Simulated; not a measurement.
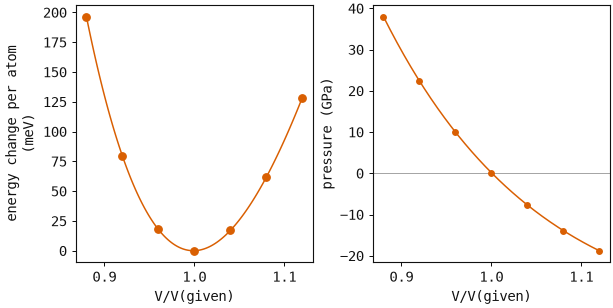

Calculation: plane-wave DFT, scalar-relativistic PAW made under PBE with cores redone for the functional, no dispersion; the given relaxed cell is scaled uniformly, energy at zero smearing counts from the unscaled cell, pressure at the given Fermi-Dirac smearing is positive in compression. Level: PBE, no spin polarisation.

wave cutoff 420 eV; smearing width 0.1 eV; k mesh 14×14×14.

Cell as given: a = 2.512 Å, b = 2.512 Å, c = 2.512 Å, α = 90.00°, β = 90.00°, γ = 90.00°; 1 atom.

**Figure.** Energy change per atom and pressure against V/V(given) for Ru, space group Pm-3m (No. 221).

V(given) is 15.85 Å³/atom.

A third-order Birch–Murnaghan fit gives V0 = 15.84 Å³/atom, B0 = 220 GPa and B′ = 4.7. The energy change per atom is 197 meV at V/V(given) 0.88 and 128 meV at 1.12; the lowest computed point is at V/V(given) 1.00 (0 meV), in a single well. The pressure falls from 38.02 GPa at V/V(given) 0.88 to −18.78 GPa at 1.12, and changes sign near 1.00.

Input of one of the runs behind the figure:
```
crystal:
  lattice:
    - [2.478198505, 0.0, 0.0]
    - [0.0, 2.478198505, 0.0]
    - [0.0, 0.0, 2.478198505]
  atoms:
    - { symbol: Ru, position: [0.0, 0.0, 0.0] }
hamiltonian:
  xc: pbe
  pseudopotentials:
    kind: paw
    paw:
      Ru: "pseudopotentials/Ru.paw"
basis:
  ecutwfc: 420
  fft_grid_basis: typed
kpoints:
  mp_grid: { grid: [14, 14, 14], shift: [0, 0, 0] }
magnetization:
  spin_polarized: false
scf:
  occupations: { method: fermi_dirac, width: 0.1 }
  lower_state_search: "off"
output:
  stress: true
```

Command:
```bash
dft run input.yaml --threads 1 --pin off --max-ram 3584MiB --backend cpu --events-out ev --progress --plain --runs-dir out
```

Timing: 7 timed runs behind this (PBE equation of state) took 1.9 to 3.4 s of wall time each (median 2.3 s), on one thread of Intel Xeon Platinum 8259CL (Skylake/Cascade Lake). The hosts were shared with other jobs. The program was a development build.
